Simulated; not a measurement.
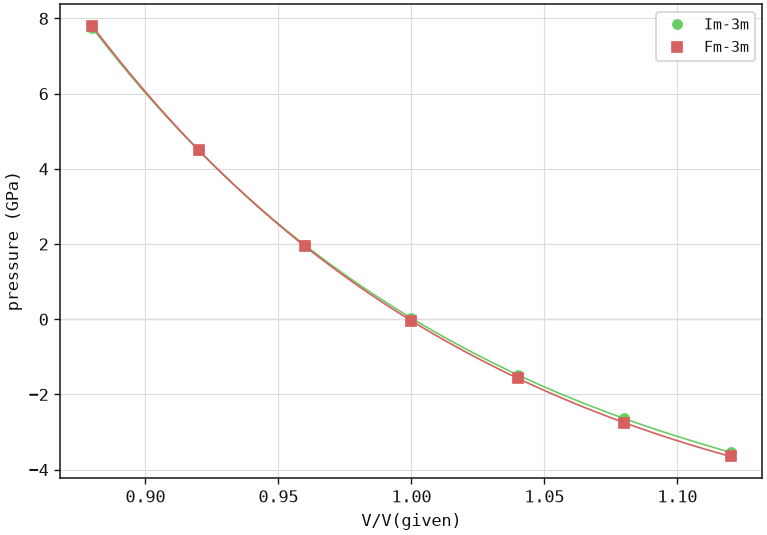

How it was computed, with an electronic-structure code: plane-wave DFT, scalar-relativistic PAW made under PBE with cores redone for the functional, no dispersion; the given relaxed cell is scaled uniformly, energy at zero smearing counts from the unscaled cell, pressure at the given Fermi-Dirac smearing is positive in compression. Level: LDA, no spin polarisation.

- wave cutoff: 420 eV
- smearing width: 0.1 eV
- k mesh: 13×13×13

Figure. Pressure against V/V(given), with one curve for each structure, for Tl.

V(given) differs: Im-3m 27.27 Å³/atom, Fm-3m 27.12 Å³/atom.

The fitted equilibrium volumes, smallest first, are Fm-3m 27.08, Im-3m 27.27 Å³/atom. The fitted bulk moduli, smallest first, are Im-3m 42.7, Fm-3m 43.9 GPa. For Im-3m, the pressure falls from 7.75 GPa at V/V(given) 0.88 to −3.54 GPa at 1.12, and changes sign near 1.00. For Fm-3m, the pressure falls from 7.80 GPa at V/V(given) 0.88 to −3.65 GPa at 1.12, and changes sign near 1.00.

Time and hardware: 14 timed runs behind this took 0.46 to 1.1 s of wall time each (median 0.75 s), on 2 threads of Arm Neoverse V1 or Intel Xeon 6975P-C (Granite Rapids). The hosts were shared with other jobs. The program was a development build.
